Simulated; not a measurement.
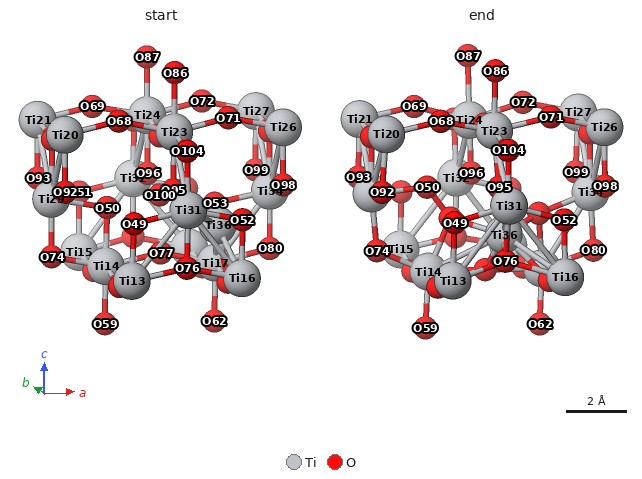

The structure of a defect cell of composition Ti36O73 before (left) and after (right) a relaxation, at one scale.

Style: ball-and-stick. Shown: the atoms within 5.0 Å of the atom that moves most (axes of the cell of the calculation (origin shifted)), slightly off an axis.

The calculation used an electronic-structure code, DFT, PBEsol, PAW, plane waves. Settings: plane-wave cutoff 420 eV; k-point mesh 1 × 1 × 1; mesh shifted by (0.25, 0.25, 0.25); no spin polarisation; atoms relaxed in a fixed cell; force threshold 0.03 eV/Å; at most 80 steps.

Describe what moved and what it gained.

Answer. Over 29 geometry steps the energy falls by 11.978 eV per cell of the calculation. The largest force component goes from 3 to 0.007 eV/Å. The atom that moves furthest is an O atom (1.33 Å roughly along [−3 −1 −2]). By element the largest moves are O 1.33 Å, Ti 1.25 Å. The cell doesn't change. Among the contacts that change: Ti–Ti 4.183 → 3.015 Å, O–Ti 1.993 → 3.020 Å, O–Ti 3.005 → 1.980 Å, O–Ti 1.988 → 2.955 Å. New near contacts form, among them: O–O (1.85 → 1.37 Å), O–Ti (2.58 → 1.99 Å), O–Ti (2.67 → 1.90 Å), O–Ti (2.71 → 2.06 Å). Near contacts open, among them: O–Ti (1.99 → 2.96 Å), O–Ti (1.99 → 3.02 Å). Bond angles that change, for instance: Ti–O–Ti 102.6° → 153.0°, Ti–Ti–O 148.7° → 98.5°, Ti–O–Ti 128.3° → 153.6°.

Cost: the PBEsol relaxation behind this (109 atoms in its input) needed 29 s of wall time on one NVIDIA GB200 GPU, with 8 threads of Arm Neoverse V2. The command was `dft run in.yaml --threads 8 --pin off --max-ram 118750MiB --runs-dir r --events-out ev --progress --plain --backend cuda --devices 0, --max-vram 170GiB`. The host was shared, and the program was a development build.
